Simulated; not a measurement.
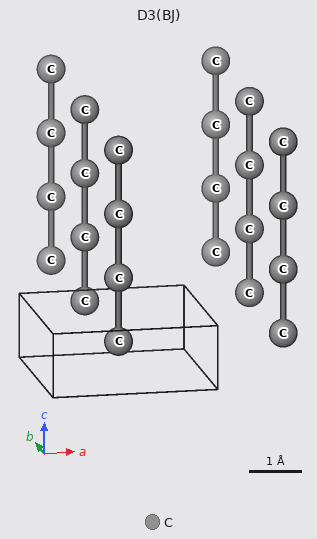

Solid C (a generated structure, set up in P4/mmm), relaxed (cell and atoms) with several dispersion corrections. The picture shows the result with D3(BJ). Style: ball-and-stick. Shown: the cell of the calculation, repeated 2 × 3 × 4 with one cell outlined, slightly off an axis.

Computed with an electronic-structure code: PBE, built-in PAW. (plane-wave cutoff 420 eV; k-point mesh 6 × 6 × 20; occupations fermi-dirac; smearing width 0.05 eV; no spin polarisation; cell and atoms relaxed; force threshold 0.01 eV/Å)

```
dispersion correction  volume (Å³/atom)  a (Å)  c (Å)
                 none                 ?      ?      ?
               D3(BJ)            13.747  3.275  1.282
                   D4            13.768  3.277  1.282
           D3(BJ)-ATM            13.837  3.285  1.282
```

One row is withheld. What does the calculation give there?

Answer. With none the volume is the largest of the series, above D3(BJ)-ATM (13.837). The calculation gives 15.746 Å³/atom (a = 3.502 Å, c = 1.284 Å). In order of volume: D3(BJ) < D4 < D3(BJ)-ATM < none; the spread is 14.5 %.

Time and hardware: 4 timed runs behind this needed 11 to 13 s of wall time each, on 2 threads of Arm Neoverse V1. Of these: PBE cell relaxation, 11 s; PBE+D3(BJ) cell relaxation, 11 s; PBE+D4 cell relaxation, 12 s. The times give a sense of scale, and aren't a controlled comparison. The hosts were shared, so the times are rough. The program was a development build.
